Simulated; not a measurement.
# Geometry relaxation of PbO

PbO (4 atoms in the cell), computed with DFT PBE, scalar-relativistic, plane waves, PAW, no spin polarisation.

The structure was built on a prototype by a generator; it need not be a known phase. It belongs to a series of runs on one base structure; here: volume × 1.020. Figures and captions count atoms from 1; the log counts them from 0 in places.

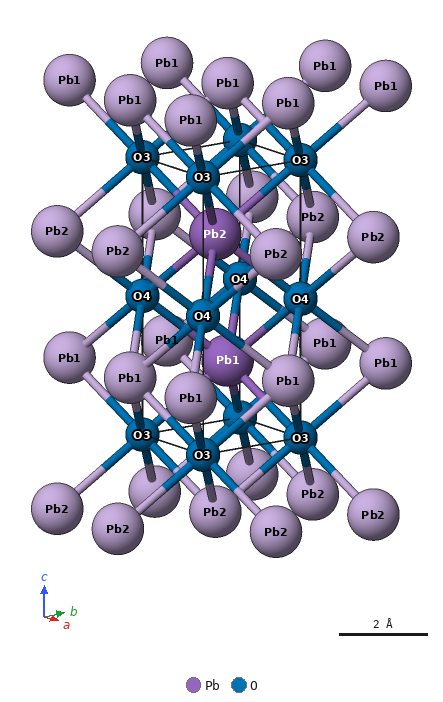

The structure as given in the input (ball-and-stick view of the cell of the calculation, seen slightly off an axis; neighbours outside the cell are drawn fainter; atoms are numbered from 1 in the order of the input). An atom can appear more than once, as a periodic image.

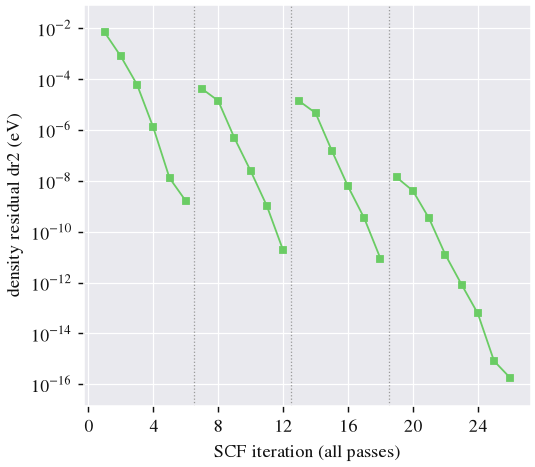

Convergence of the self-consistent field: density residual dr2 against the SCF iteration. The dotted lines part the SCF passes of the relaxation: geometry steps, rejected trials and re-solves on a re-selected basis. The passes take 6, 6, 6 and 8 iterations.

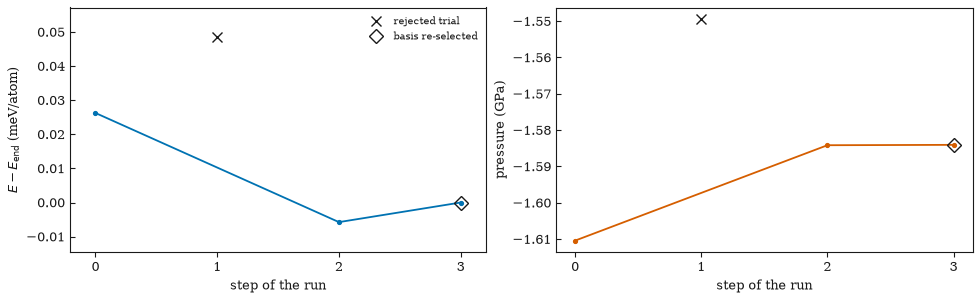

Progress of the relaxation, step by step (the first geometry is step 0 here and step 1 in the log). No atom moves by more than 0.005 Å relative to the cell. The space group stays P6_3/mmc (No. 194). After 2 geometry steps the energy has fallen by next to nothing (0.0 meV per atom). All forces vanish by symmetry, so only the cell relaxes. Pressure: −1.61 GPa at the start and −1.58 GPa at the end. The line search rejected the trial step at point 1 (counted from 0) and went back. A last SCF at the same geometry on a re-selected plane-wave basis shifts the energy by +0.0 meV per atom. (Atoms are counted from 1 in the order of the input.)

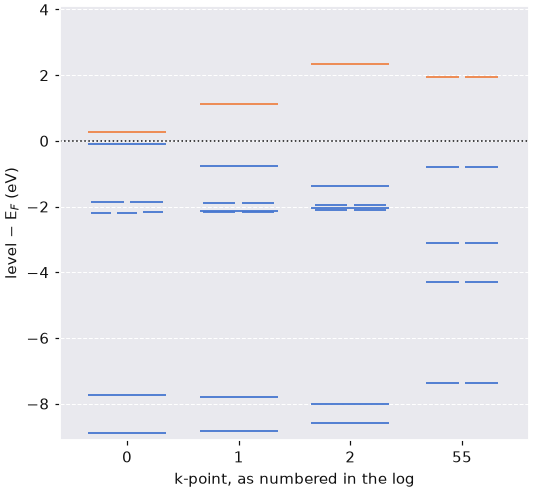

Kohn–Sham levels near the Fermi level (dotted) at the few k-points that the log prints; levels within 0.02 eV of each other stand side by side. Among these points the highest filled and lowest empty levels are 0.39 eV apart; the gap on the full mesh, 0.23 eV, has an edge at a point that isn't printed.

The input and output of the run follow.

### Input file
```yaml
crystal:
  lattice:
    - [3.6421181518, 0.0, 0.0]
    - [-1.8210590759, 3.1541668431, 0.0]
    - [0.0, 0.0, 6.3936192858]
  atoms:
    - { symbol: Pb, position: [0.3333333333, 0.6666666667, 0.25] }
    - { symbol: Pb, position: [0.6666666667, 0.3333333333, 0.75] }
    - { symbol: O, position: [0.0, 0.0, 0.0] }
    - { symbol: O, position: [0.0, 0.0, 0.5] }
basis:
  ecutwfc: 420
  ecutrho_ratio: 4
kpoints:
  mp_grid: { grid: [10, 10, 6] }
hamiltonian:
  xc: pbe
scf:
  occupations: { method: gaussian, width: 0.05 }
output:
  forces: true
  stress: true
  eigenvalues: true
relax:
  f_tol: 0.01
  max_steps: 40
  cell: { stress_tol: 0.1, fix: [volume] }
```

Launch command:
```bash
dft run input.yaml --threads 2 --pin off --max-ram 2662MiB --backend cpu --events-out ev --progress --plain --runs-dir out
```

### Output
```
Engine: dft, aarch64-unknown-linux-gnu
Pseudopotentials: kind: paw
Pseudopotential: Pb, paw, valence charge 14, recommended cutoff 420 eV (normal), Pb.paw
Pseudopotential: O, paw, valence charge 6, recommended cutoff 420 eV (normal), O.paw
Functional definition: PBE
  parameter kappa = 0.804
  parameter beta = 0.06672455060314922
  exchange = pbe_x(kappa = kappa, mu = beta*pi^2/3)
  correlation = pbe_c(beta = beta)
Crystal: 4 atoms, lattice volume = 73.449 Å³
Basis set: ecut = 420 eV, 1425 PW (Γ), exchange–correlation on 50×50×90 points (8 copies of the dense FFT grid, shifted against one another)
Bands: 24, of which v1, the nominal top of the filled ones, is band 20 counted from 1 (19 counted from 0)
Symmetry: 24 space group operations
Space group: P63/mmc (ITA 194), of the structure as read, at distance tolerance 4.2e-5 Å
k-points: 56 of 600
Non-local potential: Pb, projectors of the file, l = 0: 2, l = 1: 2, l = 2: 2, l = 3: 2
Non-local potential: O, projectors of the file, l = 0: 2, l = 1: 2, l = 2: 1
PAW form: soft (Blöchl's): semilocal exchange-correlation on the pseudo side does not see the compensation charge
PAW one-centre angular grid: Pb, 590 points (default); XC on 64 Gauss nodes
PAW one-centre angular grid: O, 110 points (default); XC on 64 Gauss nodes
Initial density: superposition of atomic densities (neutral atoms: chi_scale 0, normalization atom), corrected by the library's trained network
Initial wavefunctions: pseudopotential atomic-orbital guess
Functional: x = pbe(κ = 0.804, μ = 0.2195149727645171), c = pbe(β = 0.06672455060314922)
SCF iter   1: F=—  HF=-24946.188714 eV  |F-HF|=—  |Δ(HF+E_count)|=         —  Δρ=3.26e-3  dr2=6.84e-3  ethr=1.77e-3  ⟨swp⟩=6.4  Hψ=6398  notcnv=0
preconditioner: auto → Resta (q_TF=auto, 2.465 Å⁻¹)  ε∞=4.4  [insulator: Δε(μ)=0.202 eV  Ē_g=14.896 eV  σ=0.050 eV  W_gap=0.99  n_scr=22 (ndim 8)  ℏωp=27.4 eV  f_vac=0.000  D(μ)=0.00/eV (n_scr^D=0)  ε∞_Penn≈4.4]
SCF iter   2: F=—  HF=-24946.187182 eV  |F-HF|=—  |Δ(HF+E_count)|=   1.53e-3  Δρ=1.21e-3  dr2=7.77e-4  ethr=1.71e-5  ⟨swp⟩=2.1  Hψ=2478  notcnv=0
SCF iter   3: F=—  HF=-24946.187197 eV  |F-HF|=—  |Δ(HF+E_count)|=   1.51e-5  Δρ=3.07e-4  dr2=5.99e-5  ethr=1.94e-6  ⟨swp⟩=2.1  Hψ=1606  notcnv=0
SCF iter   4: F=—  HF=-24946.187231 eV  |F-HF|=—  |Δ(HF+E_count)|=   3.40e-5  Δρ=5.21e-5  dr2=1.25e-6  ethr=1.50e-7  ⟨swp⟩=2.0  Hψ=1776  notcnv=0
iter 5 did not close the SCF: its close was put off for the readings that it lacked (scf_convergence_deferred on its scf_iter line)
SCF iter   5: F=-24946.187232 eV  HF=-24946.187232 eV  |F-HF|=2.01e-8  |Δ(HF+E_count)|=   5.73e-7  Δρ=5.67e-6  dr2=1.29e-8  ethr=3.13e-9  ⟨swp⟩=2.5  Hψ=2304  notcnv=0
SCF iter   6: F=-24946.187232 eV  HF=-24946.187232 eV  |F-HF|=6.91e-11  |Δ(HF+E_count)|=   2.18e-8  Δρ=1.46e-6  dr2=1.63e-9  ethr=3.23e-11  ⟨swp⟩=3.9  Hψ=5522  notcnv=0
SCF 1 converged in 6 iterations: F = -24946.187232 eV  dr2 = 1.63e-9
  greatest PAW one-centre occupation: 0.982 electrons in one spin orbital (limit 2), on the Pb atom at site 1 (counted from 0), in its partial waves of l = 2
relax step   1: F+E_penalty+E_count = -24946.18723156 eV  Δ(F+E_penalty+E_count) = +0.000e0 eV  max|allowed force component| = 7.401e-17 eV/Å  Δτ_max = 0.0000 Å  P = -1.610 GPa  Ω = 73.449 Å³  fix = [volume]  reactions: volume -1.610 GPa  (6 SCF iters, dr2 threshold 1.00e-7 eV, accepted)
Initial density: handed on by an earlier stage of this run
Initial wavefunctions: those handed on with the density
iter 1 solved again at ethr=1.43e-7 eV; its pass at ethr=3.10e-3 eV (dr2=5.72e-5 eV) is discarded
SCF iter   1: F=—  HF=-24946.187124 eV  |F-HF|=—  |Δ(HF+E_count)|=         —  Δρ=3.58e-4  dr2=4.13e-5  ethr=1.43e-7  ⟨swp⟩=3.0  Hψ=9140  notcnv=0
preconditioner: auto → Resta (q_TF=auto, 2.465 Å⁻¹)  ε∞=4.4  [insulator: Δε(μ)=0.254 eV  Ē_g=14.888 eV  σ=0.050 eV  W_gap=1.00  n_scr=22 (ndim 8)  ℏωp=27.4 eV  f_vac=0.000  D(μ)=0.00/eV (n_scr^D=0)  ε∞_Penn≈4.4]
SCF iter   2: F=—  HF=-24946.187144 eV  |F-HF|=—  |Δ(HF+E_count)|=   1.99e-5  Δρ=1.85e-4  dr2=1.40e-5  ethr=1.03e-7  ⟨swp⟩=1.0  Hψ=1344  notcnv=0
SCF iter   3: F=—  HF=-24946.187143 eV  |F-HF|=—  |Δ(HF+E_count)|=   7.38e-7  Δρ=2.59e-5  dr2=4.82e-7  ethr=3.51e-8  ⟨swp⟩=2.6  Hψ=2363  notcnv=0
iter 4 did not close the SCF: its close was put off for the readings that it lacked (scf_convergence_deferred on its scf_iter line)
SCF iter   4: F=-24946.187143 eV  HF=-24946.187143 eV  |F-HF|=7.13e-9  |Δ(HF+E_count)|=   1.38e-7  Δρ=5.47e-6  dr2=2.45e-8  ethr=1.20e-9  ⟨swp⟩=2.6  Hψ=2246  notcnv=0
iter 5 did not close the SCF: its close was put off for the readings that it lacked (scf_convergence_deferred on its scf_iter line)
SCF iter   5: F=-24946.187143 eV  HF=-24946.187143 eV  |F-HF|=1.06e-9  |Δ(HF+E_count)|=   1.06e-8  Δρ=1.31e-6  dr2=1.03e-9  ethr=6.12e-11  ⟨swp⟩=2.1  Hψ=1861  notcnv=0
SCF iter   6: F=-24946.187143 eV  HF=-24946.187143 eV  |F-HF|=3.64e-11  |Δ(HF+E_count)|=   1.26e-9  Δρ=1.79e-7  dr2=1.87e-11  ethr=2.58e-12  ⟨swp⟩=2.1  Hψ=4651  notcnv=0
SCF 2 converged in 6 iterations: F = -24946.187143 eV  dr2 = 1.87e-11
relax step   2: F+E_penalty+E_count = -24946.18714313 eV  Δ(F+E_penalty+E_count) = +8.843e-5 eV  max|allowed force component| = 6.476e-17 eV/Å  Δτ_max = 0.0000 Å  P = -1.549 GPa  Ω = 73.449 Å³  energy of the carried Pulay correction = +1.577e-5 eV  fix = [volume]  (6 SCF iters, dr2 threshold 9.48e-8 eV, rejected (line search))
iter 1 solved again at ethr=4.85e-8 eV; its pass at ethr=3.10e-3 eV (dr2=1.94e-5 eV) is discarded
SCF iter   1: F=—  HF=-24946.187340 eV  |F-HF|=—  |Δ(HF+E_count)|=         —  Δρ=2.06e-4  dr2=1.35e-5  ethr=4.85e-8  ⟨swp⟩=3.0  Hψ=8958  notcnv=0
preconditioner: auto → Resta (q_TF=auto, 2.465 Å⁻¹)  ε∞=4.4  [insulator: Δε(μ)=0.233 eV  Ē_g=14.889 eV  σ=0.050 eV  W_gap=1.00  n_scr=22 (ndim 8)  ℏωp=27.4 eV  f_vac=0.000  D(μ)=0.00/eV (n_scr^D=0)  ε∞_Penn≈4.4]
SCF iter   2: F=—  HF=-24946.187361 eV  |F-HF|=—  |Δ(HF+E_count)|=   2.12e-5  Δρ=1.07e-4  dr2=4.63e-6  ethr=3.38e-8  ⟨swp⟩=1.0  Hψ=1344  notcnv=0
SCF iter   3: F=—  HF=-24946.187361 eV  |F-HF|=—  |Δ(HF+E_count)|=   2.13e-7  Δρ=1.50e-5  dr2=1.55e-7  ethr=1.16e-8  ⟨swp⟩=2.6  Hψ=2366  notcnv=0
SCF iter   4: F=—  HF=-24946.187360 eV  |F-HF|=—  |Δ(HF+E_count)|=   3.44e-7  Δρ=2.76e-6  dr2=6.04e-9  ethr=3.87e-10  ⟨swp⟩=2.4  Hψ=2068  notcnv=0
SCF iter   5: F=—  HF=-24946.187360 eV  |F-HF|=—  |Δ(HF+E_count)|=   2.77e-9  Δρ=7.42e-7  dr2=3.41e-10  ethr=1.51e-11  ⟨swp⟩=2.0  Hψ=1799  notcnv=0
SCF iter   6: F=-24946.187360 eV  HF=-24946.187360 eV  |F-HF|=2.18e-11  |Δ(HF+E_count)|=  3.67e-10  Δρ=1.32e-7  dr2=8.81e-12  ethr=1.00e-12  ⟨swp⟩=5.7  Hψ=5701  notcnv=0
SCF 3 converged in 6 iterations: F = -24946.187360 eV  dr2 = 8.81e-12
relax step   3: F+E_penalty+E_count = -24946.18736041 eV  Δ(F+E_penalty+E_count) = -1.289e-4 eV  max|allowed force component| = 7.748e-17 eV/Å  Δτ_max = 0.0000 Å  P = -1.584 GPa  Ω = 73.449 Å³  energy of the carried Pulay correction = +6.682e-6 eV  fix = [volume]  reactions: volume -1.584 GPa  (6 SCF iters, accepted)
Initial wavefunctions: pseudopotential atomic-orbital guess (no wavefunctions were taken with the density)
iter 1 solved again at ethr=1.34e-7 eV; its pass at ethr=3.10e-3 eV (dr2=5.35e-5 eV) is discarded
SCF iter   1: F=—  HF=-24946.187314 eV  |F-HF|=—  |Δ(HF+E_count)|=         —  Δρ=1.35e-5  dr2=1.36e-8  ethr=1.34e-7  ⟨swp⟩=3.8  Hψ=10118  notcnv=0
eigensolver tolerance schedule: the retry pair's looser diagonalisation over-reported the residual by 3948.65 of it (diagonalisation noise at 0.21 of the residual, at the tolerance the schedule requests for it); recorded, not acted on — ethr = c·dr2/N_el stays at c = 1.0e-1
preconditioner: auto → Resta (q_TF=auto, 2.465 Å⁻¹)  ε∞=4.4  [insulator: Δε(μ)=0.234 eV  Ē_g=14.889 eV  σ=0.050 eV  W_gap=1.00  n_scr=22 (ndim 8)  ℏωp=27.4 eV  f_vac=0.000  D(μ)=0.00/eV (n_scr^D=0)  ε∞_Penn≈4.4]
SCF iter   2: F=—  HF=-24946.187336 eV  |F-HF|=—  |Δ(HF+E_count)|=   2.29e-5  Δρ=6.93e-6  dr2=4.05e-9  ethr=3.39e-11  ⟨swp⟩=3.3  Hψ=2960  notcnv=0
SCF iter   3: F=—  HF=-24946.187337 eV  |F-HF|=—  |Δ(HF+E_count)|=   1.39e-7  Δρ=2.29e-6  dr2=3.31e-10  ethr=1.01e-11  ⟨swp⟩=2.0  Hψ=2095  notcnv=0
iter 4 did not close the SCF: its close was put off for the readings that it lacked (scf_convergence_deferred on its scf_iter line)
SCF iter   4: F=-24946.187337 eV  HF=-24946.187337 eV  |F-HF|=7.28e-12  |Δ(HF+E_count)|=   1.67e-8  Δρ=1.56e-7  dr2=1.25e-11  ethr=1.00e-12  ⟨swp⟩=2.0  Hψ=2464  notcnv=0
iter 5 did not close the SCF: its close was put off for the readings that it lacked (scf_convergence_deferred on its scf_iter line)
SCF iter   5: F=-24946.187337 eV  HF=-24946.187337 eV  |F-HF|=3.64e-12  |Δ(HF+E_count)|=  3.64e-12  Δρ=3.25e-8  dr2=8.40e-13  ethr=1.00e-12  ⟨swp⟩=1.0  Hψ=1344  notcnv=0
iter 6 did not close the SCF: its close was put off for the readings that it lacked (scf_convergence_deferred on its scf_iter line)
SCF iter   6: F=-24946.187337 eV  HF=-24946.187337 eV  |F-HF|=1.09e-11  |Δ(HF+E_count)|=    0.00e0  Δρ=8.17e-9  dr2=6.13e-14  ethr=1.00e-12  ⟨swp⟩=1.0  Hψ=1344  notcnv=0
iter 7 did not close the SCF: its close was put off for the readings that it lacked (scf_convergence_deferred on its scf_iter line)
SCF iter   7: F=-24946.187337 eV  HF=-24946.187337 eV  |F-HF|=2.91e-11  |Δ(HF+E_count)|=  1.82e-11  Δρ=1.14e-9  dr2=8.35e-16  ethr=1.00e-12  ⟨swp⟩=1.0  Hψ=1344  notcnv=0
SCF iter   8: F=-24946.187337 eV  HF=-24946.187337 eV  |F-HF|=0.00e0  |Δ(HF+E_count)|=  1.46e-11  Δρ=4.70e-10  dr2=1.79e-16  ethr=1.00e-12  ⟨swp⟩=2.1  Hψ=3689  notcnv=0
SCF 4 converged in 8 iterations: F = -24946.187337 eV  dr2 = 1.79e-16
relax step   4: F+E_penalty+E_count = -24946.18733665 eV  Δ(F+E_penalty+E_count) = +2.376e-5 eV  max|allowed force component| = 7.980e-17 eV/Å  Δτ_max = 0.0000 Å  P = -1.584 GPa  Ω = 73.449 Å³  fix = [volume]  reactions: volume -1.584 GPa  stress off target by 7.91e-3 GPa on what of the cell is left free  SCF on the basis re-selected at this cell (its energy is not comparable with the rows above)  (8 SCF iters)
basis re-selected at this cell: Δ(F+E_penalty+E_count) = +2.376e-5 eV, ΔP = +0.000 GPa vs the last step (what re-selecting the basis moved, of the pressure what is left beyond the Pulay correction that the steps carried, after the strain that the cell walked since its last selection, with what the two solves' SCF thresholds leave and, on support functions, any second-order correction that the steps lacked; it is no measure of the basis error at this ecutwfc). This SCF's stress stands 7.91e-3 GPa from its target on what of the cell is left free (relax.cell.stress_tol is 1.00e-1 GPa) and its largest allowed force component is 7.98e-17 eV/Å (relax.f_tol is 1.00e-2 eV/Å): within both
SCF converged after 8 iterations
Free energy (F): -24946.187337 eV
Harris-Foulkes:  -24946.187337 eV  (|F-HF|=0.00e0)
Internal energy: -24946.187335 eV  (E = F + TS)
E sigma→0 (E₀):  -24946.187336 eV
Entropy (-TS):   -0.000001 eV (-0.000 meV/atom)
Fermi energy:    9.994527 eV
--- Per-component energies (eV) ---
  E_band       = -57.784300
  E_kinetic    = 918.860545
  E_local      = -2514.047272  (includes V_loc(G=0)·N_el)
  E_nonlocal   = 796.169667
  E_hartree    = 962.252011
  E_xc         = -589.958716
  E_vxc        = -453.741365  (∫ρ·V_xc dr)
  E_paw        = -21120.238588  (= ΣΔE_a)
  E_vpaw       = -729.534643  (= ΣTr[D̂ρ^β])
  E_aug_tail   = 0.004747  (compensation charges beyond the density's cutoff)
  E_ewald      = -3399.229729
  E_smearing   = -0.000001  (= −TS)
  E_closure    = 0.000000  (closes the sum)
  Σ components = -24946.187337   (vs F -24946.187337, Δ=0.00e0)
--- Forces (eV/Å), atoms counted from 1 ---
  atom   1  Pb    -0.00000000    -0.00000000     0.00000000
  atom   2  Pb     0.00000000     0.00000000    -0.00000000
  atom   3  O     -0.00000000     0.00000000    -0.00000000
  atom   4  O      0.00000000     0.00000000     0.00000000
  max |Σ_I F_I| component: 1.39e-17 eV/Å
--- Stress (GPa, compression-positive) ---
       -1.580105       0.000000       0.000000
        0.000000      -1.580105       0.000000
        0.000000       0.000000      -1.591963
  P = ⅓ Tr σ = -1.5841 GPa (-15.841 kbar)
--- Band table (eV; the first three rows and the last of 56) ---
  k-point 0: bands = ["-7.5483", "-6.9104", "-6.6046", "-6.6046", "-6.5814", "-6.5808", "-6.5808", "-6.5780", "-6.4649", "-6.4649", "-6.4120", "-6.4120", "1.0853", "2.2631", "7.8004", "7.8004", "7.8137", "8.1445", "8.1445", "9.8848", "10.2723", "15.3783", "15.3783", "17.7376"]
  k-point 1: bands = ["-7.5101", "-6.9588", "-6.6047", "-6.6047", "-6.5839", "-6.5839", "-6.5809", "-6.5776", "-6.4596", "-6.4596", "-6.4140", "-6.4140", "1.1718", "2.1923", "7.8204", "7.8204", "7.8443", "8.1175", "8.1175", "9.2319", "11.1251", "15.5127", "15.5127", "16.7123"]
  k-point 2: bands = ["-7.4029", "-7.0859", "-6.6035", "-6.6035", "-6.5913", "-6.5913", "-6.5796", "-6.5774", "-6.4466", "-6.4466", "-6.4205", "-6.4205", "1.4027", "1.9923", "7.8765", "7.8765", "7.9570", "8.0477", "8.0477", "8.6208", "12.3274", "15.1875", "15.8963", "15.8963"]
  k-point 55: bands = ["-7.4833", "-7.4833", "-6.5631", "-6.5631", "-6.5295", "-6.5295", "-6.4936", "-6.4936", "-6.4083", "-6.4083", "-5.7165", "-5.7165", "2.6232", "2.6232", "5.6824", "5.6824", "6.8743", "6.8743", "9.1952", "9.1952", "11.9309", "11.9309", "14.1559", "14.1559"]
--- Relaxed structure (3 steps of the walk, 2 accepted, 1 SCFs on fresh bases) ---
  F+E_penalty+E_count = -24946.18733665 eV   max|allowed force component| = 7.980e-17 eV/Å   (the final SCF, on the basis selected at the relaxed cell)
  cell:  # Å, volume = 73.4489 Å³
    - [3.6454441378932834, 0.0, -8.374702060332579e-35]
    - [-1.8227220689466417, 3.157047231492646, 4.1873510301662894e-35]
    - [-1.4701515539474406e-34, 0.0, 6.381957942476622]
  atoms:
    - { symbol: Pb, position: [0.33333333333333337, 0.6666666666666669, 0.25000000000000006] }
    - { symbol: Pb, position: [0.6666666666666667, 0.3333333333333333, 0.7500000000000001] }
    - { symbol: O, position: [-8.793973718583339e-36, 1.590100591706256e-37, 7.257106811135516e-38] }
    - { symbol: O, position: [-8.741097824587523e-36, -7.95050295853128e-38, 0.5000000000000001] }
```

### Trajectory as extended XYZ (Å, eV, eV/Å), 4 frames, from step=1 to step=4
```
4
Lattice="3.6421 0.0000 0.0000 -1.8211 3.1542 0.0000 0.0000 0.0000 6.3936" Properties=species:S:1:pos:R:3:forces:R:3 step=1 energy=-24946.18723 pressure_GPa=-1.61
Pb    0.0000    2.1028    1.5984    0.0000   0.0000   0.0000
Pb    1.8211    1.0514    4.7952    0.0000   0.0000   0.0000
O     0.0000    0.0000    0.0000    0.0000   0.0000   0.0000
O     0.0000    0.0000    3.1968    0.0000   0.0000   0.0000
4
Lattice="3.6500 0.0000 0.0000 -1.8250 3.1610 0.0000 0.0000 0.0000 6.3661" Properties=species:S:1:pos:R:3:forces:R:3 step=2 energy=-24946.18714 pressure_GPa=-1.55 accepted=F
Pb    0.0000    2.1073    1.5915    0.0000   0.0000   0.0000
Pb    1.8250    1.0537    4.7746    0.0000   0.0000   0.0000
O     0.0000    0.0000    0.0000    0.0000   0.0000   0.0000
O     0.0000    0.0000    3.1831    0.0000   0.0000   0.0000
4
Lattice="3.6454 0.0000 0.0000 -1.8227 3.1570 0.0000 0.0000 0.0000 6.3820" Properties=species:S:1:pos:R:3:forces:R:3 step=3 energy=-24946.18736 pressure_GPa=-1.58
Pb    0.0000    2.1047    1.5955    0.0000   0.0000   0.0000
Pb    1.8227    1.0523    4.7865    0.0000   0.0000   0.0000
O     0.0000    0.0000    0.0000    0.0000   0.0000   0.0000
O     0.0000    0.0000    3.1910    0.0000   0.0000   0.0000
4
Lattice="3.6454 0.0000 0.0000 -1.8227 3.1570 0.0000 0.0000 0.0000 6.3820" Properties=species:S:1:pos:R:3:forces:R:3 step=4 energy=-24946.18734 pressure_GPa=-1.58
Pb    0.0000    2.1047    1.5955    0.0000   0.0000   0.0000
Pb    1.8227    1.0523    4.7865    0.0000   0.0000   0.0000
O     0.0000    0.0000    0.0000    0.0000   0.0000   0.0000
O     0.0000    0.0000    3.1910    0.0000   0.0000   0.0000
```

### Results in brief

- outcome: converged
- space group (tolerance 0.01 Å): P6₃/mmc (194)
- electrons treated: 40
- free energy: −24946.1873 eV
- Fermi energy: 9.995 eV
- gap on the k-point mesh: 0.23 eV
- pressure: −1.58 GPa
- final volume: 73.45 Å³
- largest force (length of the vector) at the end: under 0.001 eV/Å
- final cell: a = 3.645 Å, b = 3.645 Å, c = 6.382 Å, α = 90.00°, β = 90.00°, γ = 120.00°
- hardware: 2 threads of Arm Neoverse V2, 24 GiB of memory available, shared host
- wall time: 10 s (CPU time 20 s)
- peak memory: 0.39 GiB

### Remarks

Spin–orbit coupling is left out, which matters for Pb.
